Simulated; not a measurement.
Band-structure calculation, with input and output: KCl

System: KCl (4 atoms in the cell).
Method: DFT, LDA, plane waves, PAW, no spin polarisation.

The structure was built on a prototype by a generator. The geometry comes from this level: r2SCAN.

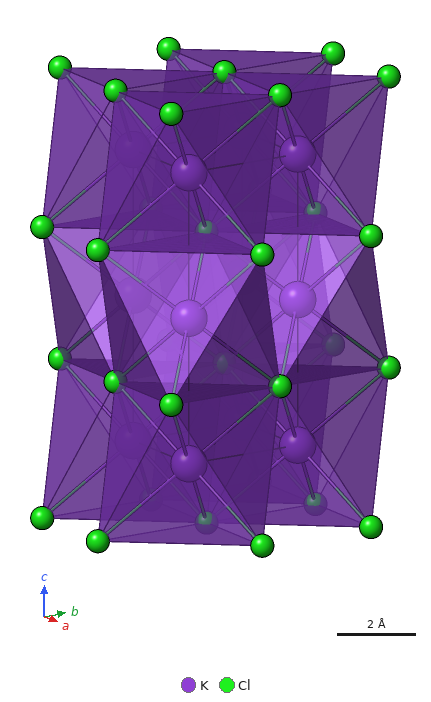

Fig. 1: The structure as given in the input (polyhedral view of the cell of the calculation, seen slightly off an axis; polyhedra are completed across the faces of the cell).

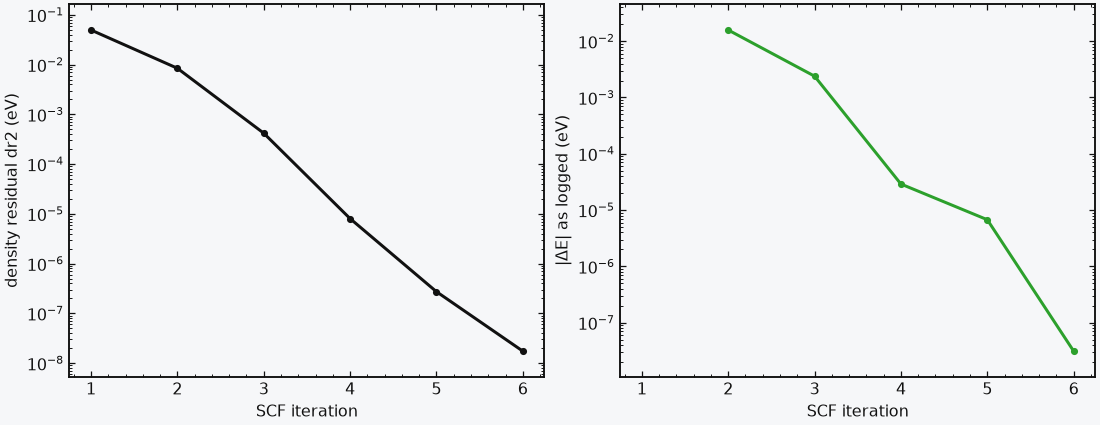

Fig. 2: Convergence of the self-consistent field: density residual dr2 and size of the energy change against the SCF iteration. The residual falls at every step.

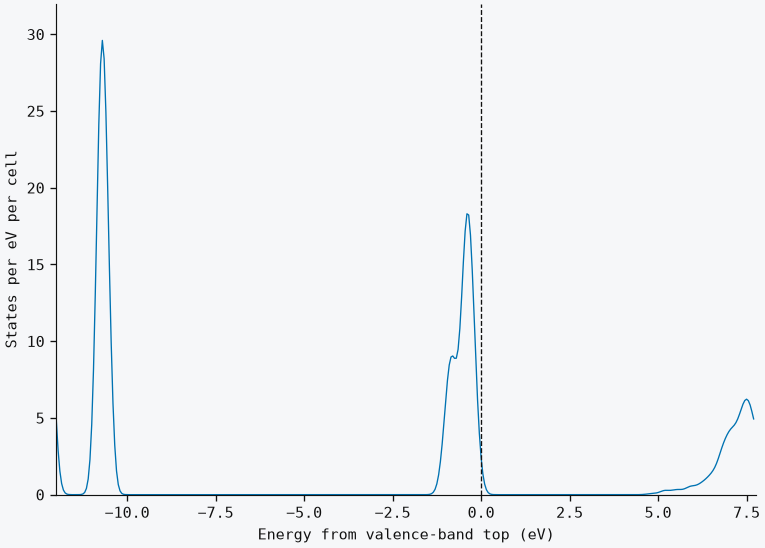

Fig. 3: Density of states (the curve is built from the levels of the k mesh with Gaussians 0.3 eV wide, which also blur the band edges), with energies from the valence-band top. There is a gap of 4.68 eV on the k-point mesh. Small ripples come from the finite k-point mesh.

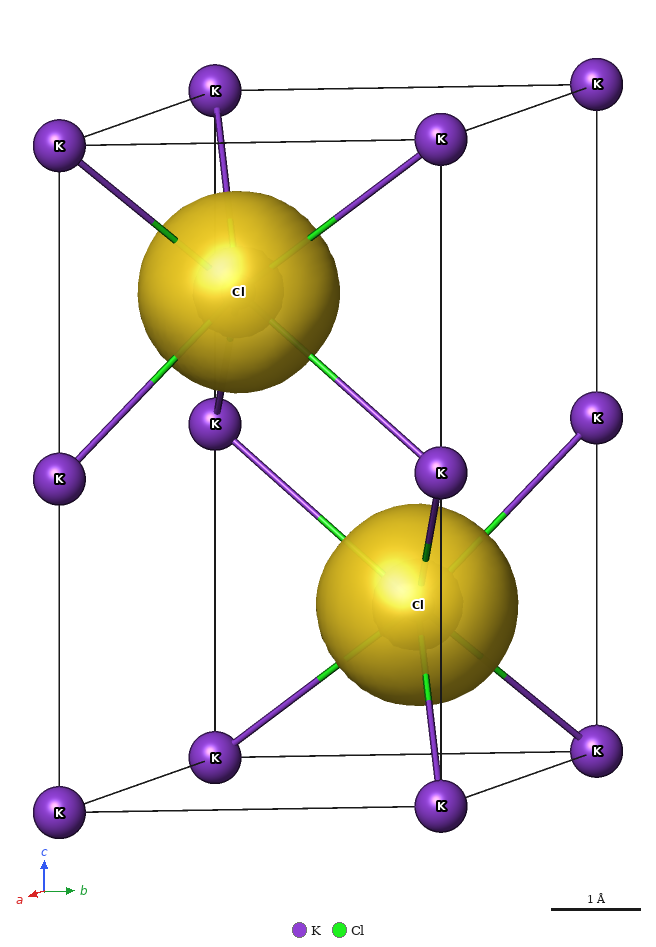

Fig. 4: Isosurface of the electron localisation function at 0.8 (yellow), seen slightly off an axis. Only the valence region is drawn (cores and ρ < 0.01 e/Å³ removed). Sticks mark near contacts. The outline is the cell set on symmetry axes. Profiles from the grid: K–Cl (3.15 Å): the ELF is about 0.10 at the midpoint, as expected for ionic bonding with no shared pair. The fields are those of the smooth PAW valence density.

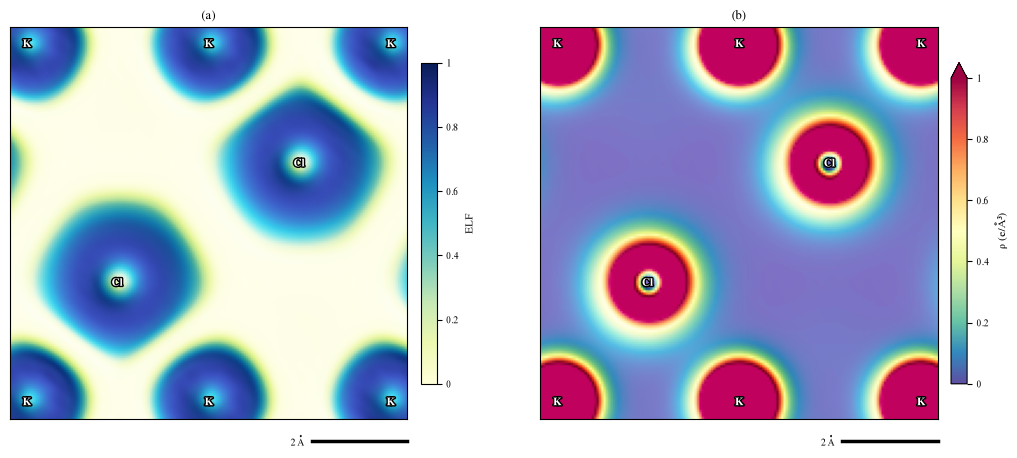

Fig. 5: (a) electron localisation function; (b) valence electron density on the (110) plane of the conventional cell. Away from the nuclei the density in this plane falls to 0.006 e/Å³ at its lowest. The strong features right at K lie inside the PAW spheres (semicore, d or f shells) and say nothing about bonding.

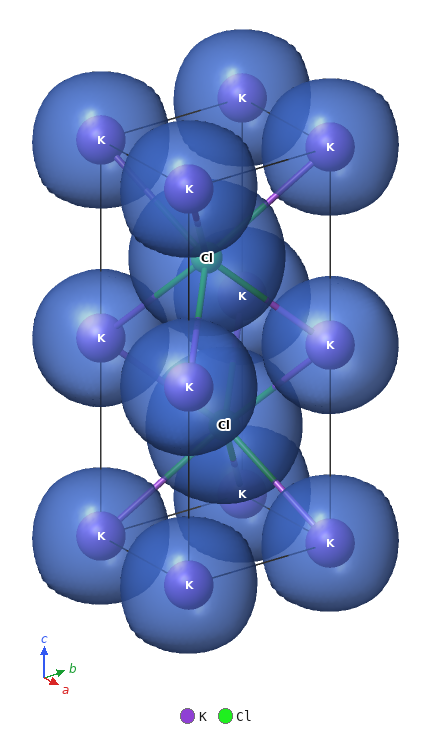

Fig. 6: Isosurface of the valence pseudo-density at 0.1 e/Å³ (blue), seen slightly off an axis. Sticks mark near contacts. The outline is the cell set on symmetry axes. At this value the density breaks into separate islands; it holds about 90 % of the electrons treated as valence (semicore included). It is pinched off along the K–Cl (3.15 Å) contacts. On the grid the lowest density along these lines, outside the cores, is 0.09 e/Å³ (K–Cl, 3.15 Å).

The input and output of the run follow.

The input
```yaml
crystal:
  lattice:
    - [4.3400777506, 0.0, 0.0]
    - [-2.1700388753, 3.7586175864, 0.0]
    - [0.0, 0.0, 7.6359720758]
  atoms:
    - { symbol: K, position: [0.0, 0.0, 0.0] }
    - { symbol: K, position: [0.0, 0.0, 0.5] }
    - { symbol: Cl, position: [0.3333333333, 0.6666666667, 0.25] }
    - { symbol: Cl, position: [0.6666666667, 0.3333333333, 0.75] }
kpoints:
  mp_grid: { grid: [12, 12, 4] }
  band_path:
    path:
      - [0.0, 0.0, 0.0]
      - [0.5, 0.0, 0.0]
      - [0.3333333333, 0.3333333333, 0.0]
      - [0.0, 0.0, 0.5]
      - [0.5, 0.0, 0.5]
      - [0.3333333333, 0.3333333333, 0.5]
    npoints: 1
hamiltonian:
  xc: lda
scf:
  occupations: { method: fixed }
  n_extra_bands: 5
output:
  forces: true
  stress: true
  eigenvalues: true
  write_density: true
  write_potential: true
  elf: true
  volumetric_format: npy
```

Launch command:
```bash
dft run input.yaml --threads 2 --pin off --max-ram 2211MiB --backend cpu --events-out ev --progress --plain --runs-dir out
```

Output
```
scf.n_extra_bands = 5 over 16 filled bands (N_el = 32.0): the run solves 21 bands
Engine: dft, x86_64-unknown-linux-gnu
Pseudopotentials: kind: paw
Pseudopotential: K, paw, valence charge 9, recommended cutoff 420 eV (normal), K.paw
Pseudopotential: Cl, paw, valence charge 7, recommended cutoff 420 eV (normal), Cl.paw
Functional definition: SPW92
  exchange = slater_x
  correlation = pw_c
Crystal: 4 atoms, lattice volume = 124.563 Å³
Basis set: ecut = 420 eV, 2443 PW (Γ)
Bands: 21, of which v1, the nominal top of the filled ones, is band 16 counted from 1 (15 counted from 0)
Symmetry: 24 space group operations
Space group: P63/mmc (ITA 194), of the structure as read, at distance tolerance 5.0e-5 Å
k-points: 57 of 576
Non-local potential: K, projectors of the file, l = 0: 3, l = 1: 2, l = 2: 2
Non-local potential: Cl, projectors of the file, l = 0: 2, l = 1: 2, l = 2: 2
PAW form: soft (Blöchl's): semilocal exchange-correlation on the pseudo side does not see the compensation charge
PAW frozen core: K, regenerated for the run's functional, and the local potential with it (the file was generated under x = pbe(κ = 0.804, μ = 0.2195149727645171), c = pbe(β = 0.06672455060314922))
PAW frozen core: Cl, regenerated for the run's functional, and the local potential with it (the file was generated under x = pbe(κ = 0.804, μ = 0.2195149727645171), c = pbe(β = 0.06672455060314922))
PAW one-centre angular grid: K, 110 points (default); XC on 64 Gauss nodes
PAW one-centre angular grid: Cl, 110 points (default); XC on 64 Gauss nodes
Initial density: superposition of atomic densities (neutral atoms: chi_scale 0, normalization atom), corrected by the library's trained network
Initial wavefunctions: pseudopotential atomic-orbital guess
Functional: x = slater, c = lda
SCF iter   1: F=—  HF=-5088.406817 eV  |F-HF|=—  |Δ(HF+E_count)|=         —  Δρ=6.24e-3  dr2=4.96e-2  ethr=1.77e-3  ⟨swp⟩=4.5  Hψ=5109  notcnv=0  defer=151
preconditioner: auto → Resta (q_TF=auto, 2.175 Å⁻¹)  ε∞=2.6  [insulator: Δε(μ)=4.558 eV  Ē_g=14.015 eV  n_scr=22 (ndim 8)  ℏωp=17.6 eV  f_vac=0.094  ε∞_Penn≈2.6]
SCF iter   2: F=—  HF=-5088.391005 eV  |F-HF|=—  |Δ(HF+E_count)|=   1.58e-2  Δρ=3.07e-3  dr2=8.45e-3  ethr=1.55e-4  ⟨swp⟩=2.9  Hψ=2204  notcnv=0  defer=170
SCF iter   3: F=—  HF=-5088.388613 eV  |F-HF|=—  |Δ(HF+E_count)|=   2.39e-3  Δρ=6.13e-4  dr2=4.19e-4  ethr=2.64e-5  ⟨swp⟩=2.1  Hψ=1548  notcnv=0  defer=171
SCF iter   4: F=—  HF=-5088.388584 eV  |F-HF|=—  |Δ(HF+E_count)|=   2.90e-5  Δρ=9.38e-5  dr2=8.04e-6  ethr=1.31e-6  ⟨swp⟩=2.1  Hψ=1807  notcnv=0  defer=115
SCF iter   5: F=—  HF=-5088.388591 eV  |F-HF|=—  |Δ(HF+E_count)|=   6.74e-6  Δρ=1.54e-5  dr2=2.73e-7  ethr=2.51e-8  ⟨swp⟩=2.6  Hψ=1867  notcnv=0  defer=74
SCF iter   6: F=-5088.388591 eV  HF=-5088.388591 eV  |F-HF|=2.21e-8  |Δ(HF+E_count)|=   3.12e-8  Δρ=3.24e-6  dr2=1.74e-8  ethr=3.13e-10  ⟨swp⟩=14.3  Hψ=10201  notcnv=0
SCF 1 converged in 6 iterations: F = -5088.388591 eV  dr2 = 1.74e-8
  greatest PAW one-centre occupation: 0.985 electrons in one spin orbital (limit 2), on the K atom at site 1 (counted from 0), in its partial waves of l = 0
NSCF: frozen V_eff on 6 k-points
SCF converged after 6 iterations
Free energy (F): -5088.388591 eV
Harris-Foulkes:  -5088.388591 eV  (|F-HF|=2.21e-8)
Internal energy: -5088.388591 eV  (E = F + TS)
E sigma→0 (E₀):  -5088.388591 eV
Fermi energy:    0.661722 eV
--- Per-component energies (eV) ---
  E_band       = -270.199044
  E_kinetic    = 829.431774
  E_local      = -1686.403691  (includes V_loc(G=0)·N_el)
  E_nonlocal   = 91.015272
  E_hartree    = 561.693657
  E_xc         = -477.995024
  E_vxc        = -570.265937  (∫ρ·V_xc dr)
  E_paw        = -2735.825803  (= ΣΔE_a)
  E_vpaw       = -57.364707  (= ΣTr[D̂ρ^β])
  E_aug_tail   = 0.000191  (compensation charges beyond the density's cutoff)
  E_ewald      = -1671.200952
  E_core_change = 0.895983  (= ΣΔE_core)
  E_smearing   = -0.000000  (= −TS)
  E_closure    = -0.000000  (closes the sum)
  Σ components = -5088.388591   (vs F -5088.388591, Δ=0.00e0)
--- Forces (eV/Å), atoms counted from 1 ---
  atom   1  K     -0.00000000     0.00000000    -0.00000000
  atom   2  K     -0.00000000    -0.00000000     0.00000000
  atom   3  Cl     0.00000000    -0.00000000     0.00000000
  atom   4  Cl     0.00000000     0.00000000     0.00000000
  max |Σ_I F_I| component: 8.55e-31 eV/Å
--- Stress (GPa, compression-positive) ---
       -1.853996       0.000000       0.000000
        0.000000      -1.853996       0.000000
        0.000000       0.000000      -2.042903
  P = ⅓ Tr σ = -1.9170 GPa (-19.170 kbar)
--- Band table (eV; the first three rows and the last of 57) ---
  k-point 0: bands = ["-26.3867", "-26.3637", "-11.7100", "-11.4501", "-10.0456", "-10.0456", "-10.0065", "-10.0065", "-9.9824", "-9.8220", "-0.5446", "0.3757", "0.3757", "0.5066", "0.6617", "0.6617", "5.3429", "7.6637", "7.8218", "8.8897", "9.0104"]
  k-point 1: bands = ["-26.3834", "-26.3671", "-11.6739", "-11.4904", "-10.0399", "-10.0399", "-10.0123", "-10.0123", "-9.9577", "-9.8446", "-0.4179", "0.3148", "0.4154", "0.4154", "0.6175", "0.6175", "5.7072", "7.4619", "7.8544", "8.6998", "9.1635"]
  k-point 2: bands = ["-26.3752", "-26.3752", "-11.5841", "-11.5841", "-10.0261", "-10.0261", "-10.0261", "-10.0261", "-9.9001", "-9.9001", "-0.0821", "-0.0821", "0.5142", "0.5142", "0.5142", "0.5142", "6.5737", "6.5737", "8.2964", "8.2964", "9.4958"]
  k-point 56: bands = ["-26.3641", "-26.3641", "-11.4898", "-11.4898", "-10.1387", "-10.1387", "-10.1054", "-10.1054", "-9.9156", "-9.9156", "-0.0769", "-0.0769", "0.0480", "0.0480", "0.1854", "0.1854", "8.3660", "8.3660", "8.6608", "8.6608", "9.6063"]
```

File rho_z.tsv
```
# z_ang	rho[e/angstrom^3]
# format = dft-planar-average/11
# lattice	4.340077751	0.000000000	0.000000000
# lattice	-2.170038875	3.758617586	0.000000000
# lattice	0.000000000	0.000000000	7.635972076
# sites	4
# site	19	0.000000000	0.000000000	0.000000000
# site	19	0.000000000	0.000000000	3.817986038
# site	17	0.000000000	2.505745058	1.908993019
# site	17	2.170038875	1.252872529	5.726979057
0.000000	4.374230e-1
0.141407	4.221720e-1
0.282814	3.761949e-1
0.424221	3.054980e-1
0.565628	2.284792e-1
0.707034	1.671142e-1
0.848441	1.343550e-1
0.989848	1.320429e-1
1.131255	1.561506e-1
1.272662	1.995979e-1
1.414069	2.482696e-1
1.555476	2.835813e-1
1.696883	2.975227e-1
1.838290	2.984275e-1
1.979696	2.984275e-1
2.121103	2.975227e-1
2.262510	2.835813e-1
2.403917	2.482696e-1
2.545324	1.995979e-1
2.686731	1.561506e-1
2.828138	1.320429e-1
2.969545	1.343550e-1
3.110952	1.671142e-1
3.252358	2.284792e-1
3.393765	3.054980e-1
3.535172	3.761949e-1
3.676579	4.221720e-1
3.817986	4.374230e-1
3.959393	4.221720e-1
4.100800	3.761949e-1
4.242207	3.054980e-1
4.383614	2.284792e-1
4.525020	1.671142e-1
4.666427	1.343550e-1
4.807834	1.320429e-1
4.949241	1.561506e-1
5.090648	1.995979e-1
5.232055	2.482696e-1
5.373462	2.835813e-1
5.514869	2.975227e-1
5.656276	2.984275e-1
5.797683	2.984275e-1
5.939089	2.975227e-1
6.080496	2.835813e-1
6.221903	2.482696e-1
6.363310	1.995979e-1
6.504717	1.561506e-1
6.646124	1.320429e-1
6.787531	1.343550e-1
6.928938	1.671142e-1
7.070345	2.284792e-1
7.211751	3.054980e-1
7.353158	3.761949e-1
7.494565	4.221720e-1
```

File v_z.tsv
```
# z_ang	v_es[eV]	v_tot[eV]
# format = dft-planar-average/11
# xc	lda
# density_cutoff_ev	1680
# datasets	K=:simpson_from_first_knot:soft:shift=-888019	Cl=:simpson_from_first_knot:soft:shift=-1080662
# lattice	4.340077751	0.000000000	0.000000000
# lattice	-2.170038875	3.758617586	0.000000000
# lattice	0.000000000	0.000000000	7.635972076
# sites	4
# site	19	0.000000000	0.000000000	0.000000000
# site	19	0.000000000	0.000000000	3.817986038
# site	17	0.000000000	2.505745058	1.908993019
# site	17	2.170038875	1.252872529	5.726979057
0.000000	-7.348530e-1	-9.294684e0
0.141407	-5.040840e-1	-9.004785e0
0.282814	1.637656e-1	-8.173325e0
0.424221	1.200548e0	-6.905838e0
0.565628	2.453824e0	-5.406600e0
0.707034	3.686008e0	-3.970273e0
0.848441	4.607014e0	-2.940348e0
0.989848	5.029618e0	-2.538444e0
1.131255	4.838915e0	-2.881059e0
1.272662	4.044644e0	-3.928324e0
1.414069	2.950915e0	-5.328621e0
1.555476	1.905287e0	-6.684018e0
1.696883	1.122647e0	-7.725173e0
1.838290	7.053659e-1	-8.291646e0
1.979696	7.053659e-1	-8.291646e0
2.121103	1.122647e0	-7.725173e0
2.262510	1.905287e0	-6.684018e0
2.403917	2.950915e0	-5.328621e0
2.545324	4.044644e0	-3.928324e0
2.686731	4.838915e0	-2.881059e0
2.828138	5.029618e0	-2.538444e0
2.969545	4.607014e0	-2.940348e0
3.110952	3.686008e0	-3.970273e0
3.252358	2.453824e0	-5.406600e0
3.393765	1.200548e0	-6.905838e0
3.535172	1.637656e-1	-8.173325e0
3.676579	-5.040840e-1	-9.004785e0
3.817986	-7.348530e-1	-9.294684e0
3.959393	-5.040840e-1	-9.004785e0
4.100800	1.637656e-1	-8.173325e0
4.242207	1.200548e0	-6.905838e0
4.383614	2.453824e0	-5.406600e0
4.525020	3.686008e0	-3.970273e0
4.666427	4.607014e0	-2.940348e0
4.807834	5.029618e0	-2.538444e0
4.949241	4.838915e0	-2.881059e0
5.090648	4.044644e0	-3.928324e0
5.232055	2.950915e0	-5.328621e0
5.373462	1.905287e0	-6.684018e0
5.514869	1.122647e0	-7.725173e0
5.656276	7.053659e-1	-8.291646e0
5.797683	7.053659e-1	-8.291646e0
5.939089	1.122647e0	-7.725173e0
6.080496	1.905287e0	-6.684018e0
6.221903	2.950915e0	-5.328621e0
6.363310	4.044644e0	-3.928324e0
6.504717	4.838915e0	-2.881059e0
6.646124	5.029618e0	-2.538444e0
6.787531	4.607014e0	-2.940348e0
6.928938	3.686008e0	-3.970273e0
7.070345	2.453824e0	-5.406600e0
7.211751	1.200548e0	-6.905838e0
7.353158	1.637656e-1	-8.173325e0
7.494565	-5.040840e-1	-9.004785e0
```

Summary

- outcome: converged
- space group (tolerance 0.01 Å): P6₃/mmc (194)
- electrons treated: 32
- free energy: −5088.3886 eV
- Fermi energy: 0.662 eV
- gap on the k-point mesh: 4.68 eV
- pressure: −1.92 GPa
- largest force (length of the vector): under 0.001 eV/Å
- hardware: 2 threads of Intel Xeon @ 2.50GHz (Skylake/Cascade Lake), 189 GiB of memory available, shared host
- wall time: 15 s (CPU time 19 s)
- peak memory: 0.42 GiB
